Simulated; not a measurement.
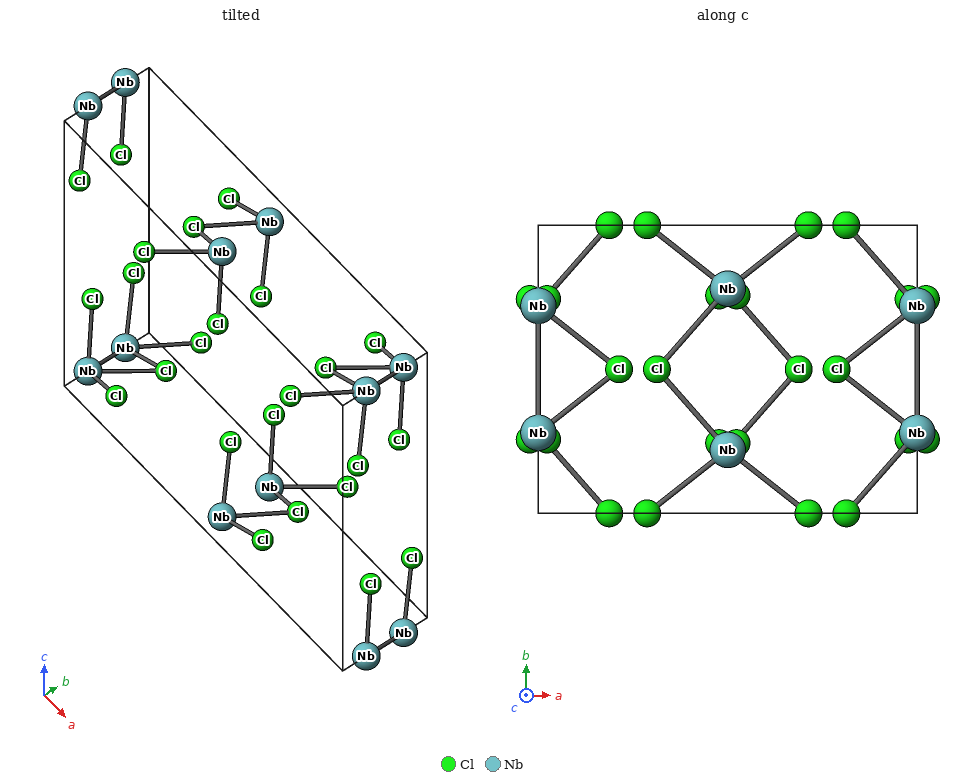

We look at a ball-and-stick model of the crystal slightly off an axis and along the c axis. One conventional unit cell is framed, with atoms on its boundary repeated. Cell: a = 11.73 Å, b = 6.68 Å, c = 8.03 Å, α = 90.00°, β = 131.53°, γ = 90.00°.

The picture shows a generated cell, made by putting these elements into a known structure type (the compound may or may not exist in this form); the geometry isn't optimised. It was the input of a calculation with the program.

Q: Describe the arrangement of the atoms.

A: The structure is one of NbCl4. Space group: C2/m (No. 12). Lattice: base-centred monoclinic. One cell contains 4 Nb, 16 Cl, 20 atoms in all. The Nb atoms are each bonded to six Cl and one Nb (about 2.3 to 2.5 Å to Cl, 2.9 Å to Nb). Cl takes three kinds of site: 4i with two Nb in a bent arrangement at about 2.5 Å; 4i with two Nb in a bent arrangement at about 2.4 Å; 8j with one Nb at about 2.3 Å. The bonds build NbCl4 chains along [010].

Theory: DFT, PAW plane waves, r2SCAN. Numerical settings: a 500 eV plane-wave basis, k-points about 0.24 Å⁻¹ apart, Gaussian smearing of 0.015 eV, no spin polarisation.

Q: Metal or not?

A: A semiconductor at this level, with a gap of 1.28 eV on the k-mesh.

Q: Predict the Bader charges.

A: Nb +2.11 e; Cl -0.59 to -0.50 e.

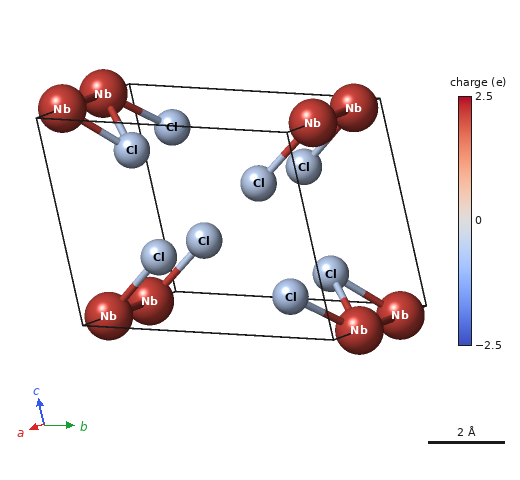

The atoms coloured by those charges. The run's cell of 10 atoms is drawn, so axes and origin can differ from the first picture.

Q: Is the structure in equilibrium?

A: No. The largest force is 0.99 eV/Å, on Cl. The pressure is 5.5 GPa, so the cell would expand.

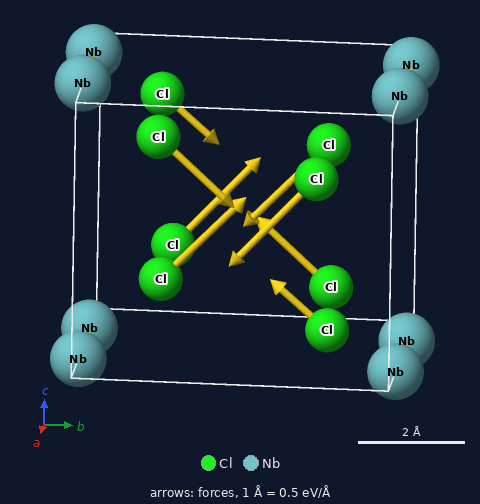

The forces as arrows. The run's cell of 10 atoms is drawn, so axes and origin can differ from the first picture.

Cost: the run behind this (10 atoms in its input) took 1.7 min of wall time on one thread of AMD EPYC 9R45 (Zen 5). Launch command: `dft run input.yaml --threads 1 --pin off --max-ram 2560MiB --backend cpu --events-out ev --progress --plain --runs-dir out`. The host was shared, so the time is rough. The program was a development build.
